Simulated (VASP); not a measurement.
## A series of single points on MnAs

System: MnAs (Pm-3m, 2 atoms in the cell).
Method: Kohn-Sham DFT of a periodic cell, r2SCAN, VASP PAW PBE potentials, recommended, spin-polarised (VASP 6.6.1).

The 7 runs differ only in the geometry, by an even scaling of the cell at fixed fractional positions. The structure was made by swapping elements on the sites of another compound; it need not be a known phase.

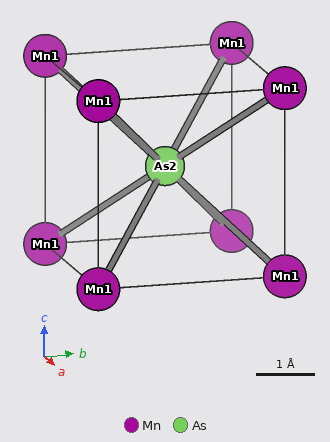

Figure 1. The structure of run 4 (ball-and-stick view of the cell of the calculation, seen slightly off an axis; atoms are numbered from 1 in the order of the input).

## INCAR of run 4
```
SYSTEM = MnAs
PREC = Accurate
ENCUT = 520
EDIFF = 1E-7
ISMEAR = -1
SIGMA = 0.05
LREAL = .False.
LASPH = .True.
NELM = 100
ALGO = Normal
ISIF = 2
LWAVE = .False.
LCHARG = .False.
ISPIN = 2
MAGMOM = 4 0
LORBIT = 11
LMAXMIX = 4
METAGGA = R2SCAN
LMIXTAU = .True.
NBANDS = 20
```

## KPOINTS of run 4
```
regular mesh
0
Gamma
  8 8 8
  0 0 0
```

## POSCAR of run 4
```
MnAs
1.0
    3.3616209100      0.0000000000      0.0000000000
    0.0000000000      3.3616209100      0.0000000000
    0.0000000000      0.0000000000      3.3616209100
Mn As
1 1
Direct
    0.0000000000      0.0000000000      0.0000000000
    0.5000000000      0.5000000000      0.5000000000
```

Command:
```bash
cat potpaw_PBE.64/Mn_pv/POTCAR potpaw_PBE.64/As/POTCAR > POTCAR
mpirun -np 1 vasp_std > vasp.out
```

Lattice vectors (Å) and fractional positions of run 4:
```
   3.361621    0.000000    0.000000
   0.000000    3.361621    0.000000
   0.000000    0.000000    3.361621
Mn  0.000000  0.000000  0.000000
As  0.500000  0.500000  0.500000
```

Run 3 has the same physical settings and fractional positions; its lattice vectors (Å) are:
```
   3.339059    0.000000    0.000000
   0.000000    3.339059    0.000000
   0.000000    0.000000    3.339059
```

## Results, with one run withheld

| run | volume per atom (Å³) | free energy per atom, from the lowest run given (meV) | pressure (GPa) |
| --- | --- | --- | --- |
| 1 | 17.854 | 0.00 | −4.62 |
| 2 | 18.234 | 11.99 | −5.56 |
| 3 | 18.614 | ? | ? |
| 4 | 18.994 | 42.53 | −7.21 |
| 5 | 19.374 | 60.65 | −7.99 |
| 6 | 19.754 | 80.49 | −8.69 |
| 7 | 20.134 | 101.89 | −9.33 |

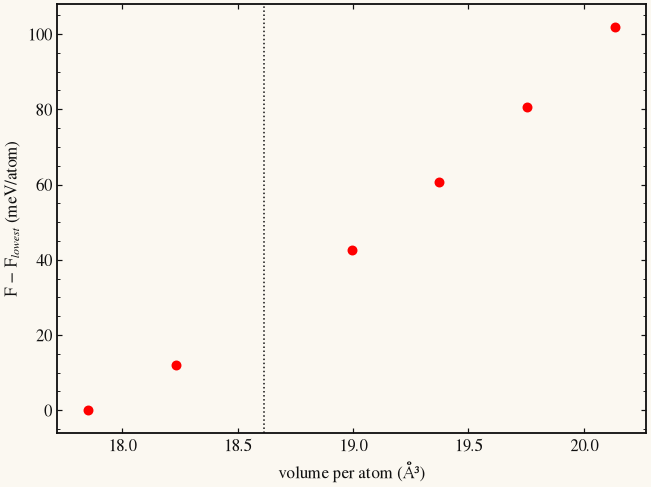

Figure 2. Free energy per atom of the runs given; the dotted line marks run 3.

Fit the runs given and predict run 3.

A cubic polynomial in V^(−2/3) (the Birch–Murnaghan form), fitted to the 6 runs given, misses them by at most 0.01 meV per atom. With x = V^(−2/3) − 0.14030 Å⁻², it reads F = 44.106 − 9319.9 x + 3.4757e+05 x² − 1.086e+06 x³ (meV per atom). At run 3 it gives 26.24 meV per atom, and the run itself gives 26.29. The slope of the fit gives a pressure −dF/dV of −6.45 GPa there, and the run prints −6.40 GPa. The fit has no minimum inside this range.

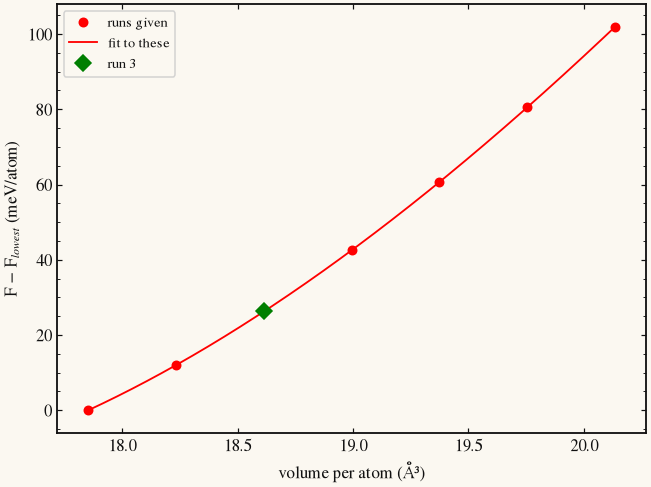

Figure 3. The fit and the withheld run.

## OSZICAR and lines of OUTCAR (run 3)
```
N       E                     dE             d eps       ncg     rms          rms(c)
DAV:   1     0.105235351661E+03    0.10524E+03   -0.10610E+04  2148   0.127E+03
DAV:   2    -0.291945500847E+02   -0.13443E+03   -0.12906E+03  2254   0.323E+02
DAV:   3    -0.337384231979E+02   -0.45439E+01   -0.44991E+01  2555   0.658E+01
DAV:   4    -0.337898560145E+02   -0.51433E-01   -0.51427E-01  2345   0.699E+00
DAV:   5    -0.337907341004E+02   -0.87809E-03   -0.87807E-03  2527   0.948E-01    0.106E+01
DAV:   6    -0.307341397691E+02    0.30566E+01   -0.19425E+01  2156   0.617E+01    0.181E+01
DAV:   7    -0.293720810990E+02    0.13621E+01   -0.48702E+00  2142   0.343E+01    0.540E+00
DAV:   8    -0.295113759762E+02   -0.13929E+00   -0.29926E-01  2240   0.513E+00    0.314E+00
DAV:   9    -0.294659727938E+02    0.45403E-01   -0.17338E-01  2209   0.448E+00    0.247E+00
DAV:  10    -0.295166468820E+02   -0.50674E-01   -0.42959E-02  2212   0.244E+00    0.846E-01
DAV:  11    -0.295217679330E+02   -0.51211E-02   -0.42700E-03  2275   0.673E-01    0.312E-01
DAV:  12    -0.295228850670E+02   -0.11171E-02   -0.11729E-03  2199   0.315E-01    0.900E-02
DAV:  13    -0.295228712798E+02    0.13787E-04   -0.24362E-04  2376   0.139E-01    0.490E-02
DAV:  14    -0.295229964446E+02   -0.12516E-03   -0.82687E-05  2212   0.907E-02    0.158E-02
DAV:  15    -0.295229914495E+02    0.49952E-05   -0.10892E-05  2205   0.264E-02    0.743E-03
DAV:  16    -0.295229851813E+02    0.62682E-05   -0.18169E-06  2401   0.927E-03    0.230E-03
DAV:  17    -0.295229886149E+02   -0.34336E-05   -0.27844E-07  2288   0.446E-03    0.122E-03
DAV:  18    -0.295229854510E+02    0.31639E-05   -0.51660E-08  1260   0.261E-03    0.432E-04
DAV:  19    -0.295229855036E+02   -0.52657E-07   -0.29385E-08  1260   0.139E-03
   1 F= -.29522986E+02 E0= -.29518771E+02  d E =-.842994E-02  mag=     3.8997
[... from OUTCAR:]
  free energy    TOTEN  =       -29.52298550 eV
  energy without entropy =      -29.51455556  energy(sigma->0) =      -29.51877053
 E-fermi :   6.4740     XC(G=0): -11.4683     alpha+bet :-11.4599
  free  energy   TOTEN  =       -29.5229855036 eV
  energy  without entropy=      -29.5145555644  energy(sigma->0) =      -29.51877053
```

Wall-clock times with 2 atoms in the input: r2SCAN equation of state (6 runs), 48 s to 2.2 min each; r2SCAN single point, 2.6 min. They ran on one MPI rank of Intel Xeon Platinum 8488C (Sapphire Rapids). Each time covers all that its run computed. The hosts were shared with other jobs, which can slow a run.
